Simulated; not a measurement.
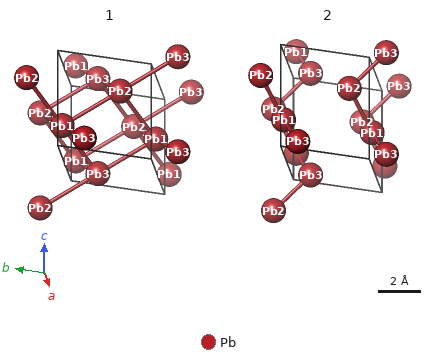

Two geometries of solid Pb (built on the trigonal selenium_152 type) (coarse preliminary run), drawn at one scale. One is the start of a relaxation, the other its converged end. A ball-and-stick model of the cell of the calculation, seen from a free direction.

All numbers below come from an electronic-structure code, DFT r2SCAN, scalar-relativistic, plane waves, PAW. Set-up: plane-wave cutoff 500 eV; k-point mesh 6 × 6 × 4; occupations gaussian; smearing width 0.1 eV; no spin polarisation; cell and atoms relaxed; force threshold 0.04 eV/Å; at most 70 steps.

Q: Which of the two is the end point?

A: Structure 1 is the relaxed one. Case: trigonal selenium type (P3_121, No. 152). The largest moves relative to the cell, 0.52 Å, are those of Pb1, Pb2 and Pb3. Pb2 goes along +b. The volume changes by +4.2 %, with a = b 4.590 → 4.848 Å (+5.6 %), c 5.208 → 4.867 Å (−6.5 %). Some distances before and after: Pb1–Pb2 2.495 → 3.229 Å, Pb1–Pb2 (another image) 3.612 → 3.238 Å. Bond angles that change, for instance: Pb2–Pb1–Pb3 103.1° → 83.0°. The space group, which depends on the tolerance, stays P3_121 (No. 152). After 5 accepted moves (7 points after the start) the energy has fallen by 1180 meV per atom. The largest force component goes from 6.9 to 0.0048 eV/Å. Pressure: 20.96 GPa at the start and 0.03 GPa at the end. The line search rejected the trial step at point 5 of the run, counted from 0. The SCF was repeated once at an unchanged geometry on a basis and grid sized afresh for the cell, which shifted the energy by 0.1 meV per atom at most. The run took of the order of 2.6 core-minutes on a shared host.
